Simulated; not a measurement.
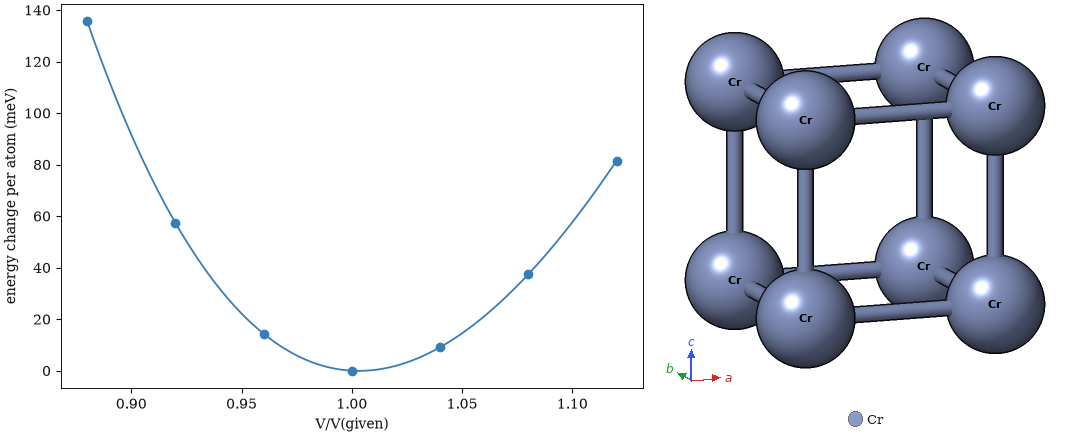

The figure shows the energy change per atom against V/V(given) for Cr, space group Pm-3m (No. 221). The conventional cell is drawn beside the plot.

The given structure:
```cif
data_structure
_symmetry_space_group_name_H-M 'P 1'
_symmetry_Int_Tables_number 1
_cell_length_a 2.3523
_cell_length_b 2.3523
_cell_length_c 2.3523
_cell_angle_alpha 90.000
_cell_angle_beta 90.000
_cell_angle_gamma 90.000
_cell_volume 13.02
loop_
_atom_site_label
_atom_site_type_symbol
_atom_site_fract_x
_atom_site_fract_y
_atom_site_fract_z
_atom_site_occupancy
Cr1 Cr 0.00000 0.00000 0.00000 1
```

Method: plane-wave DFT, scalar-relativistic PAW made under PBE with cores redone for the functional, no dispersion; the given relaxed cell is scaled uniformly, energy at zero smearing counts from the unscaled cell, pressure at the given Fermi-Dirac smearing is positive in compression. Level: revPBE, no spin polarisation.

wave cutoff 420 eV; smearing width 0.1 eV; k mesh 15×15×15.

V(given) is 13.02 Å³/atom.

From this curve and the settings, what does the calculation give for the pressure at the same points?

The pressure falls from 30.57 GPa at V/V(given) 0.88 to −15.52 GPa at 1.12, and changes sign near 1.00.

| V/V(given) | pressure (GPa) |
| --- | --- |
| 0.88 | 30.57 |
| 0.92 | 18.51 |
| 0.96 | 8.71 |
| 1.00 | 0.71 |
| 1.04 | −5.83 |
| 1.08 | −11.17 |
| 1.12 | −15.52 |

Note: held non-magnetic: a magnetic state may lie lower.

Cost: 7 timed runs behind this (revPBE equation of state) took 0.55 to 0.78 s of wall time each (median 0.58 s), on 2 threads (processor not recorded). The program was a development build.
